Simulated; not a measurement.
Hf (Fd-3m, No. 227): the input geometry of a calculation; the starting structure was generated, so it need not be a known form of this composition.

```
CELL_PARAMETERS angstrom
6.55105 0.00000 0.00000
0.00000 6.55105 0.00000
0.00000 0.00000 6.55105
ATOMIC_POSITIONS crystal
Hf 0.75000 0.75000 0.75000
Hf 0.00000 0.50000 0.00000
Hf 0.75000 0.25000 0.25000
Hf 0.00000 0.00000 0.50000
Hf 0.25000 0.75000 0.25000
Hf 0.50000 0.50000 0.50000
Hf 0.25000 0.25000 0.75000
Hf 0.50000 0.00000 0.00000
```

What will a dark-field STEM-like image along [111] show? The image is simulated as a sum over atoms of Z^1.6, blurred by a 1.30 Å probe (no channelling). Shot noise was added.

The columns repeat on a hexagonal net with a repeat of 2.67 Å (plane group p6mm). All columns are alike (Hf). The shortest distance between visible columns is 2.67 Å in projection. Along the beam the structure repeats every 11.35 Å (by the cell; the image doesn't show it).

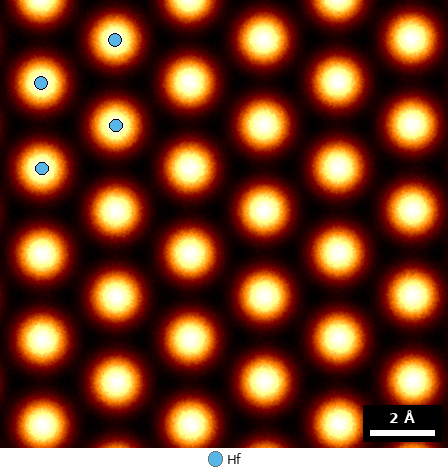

The simulated image, with the columns of the model marked in one corner.

The run behind this (2 atoms in its input) took 13 s (wall time) on one thread of Intel Xeon Platinum 8259CL (Skylake/Cascade Lake). Launch command: `dft run input.yaml --threads 1 --pin off --max-ram 3584MiB --backend cpu --events-out ev --progress --plain --runs-dir out`. The host was shared, and the program was a development build.
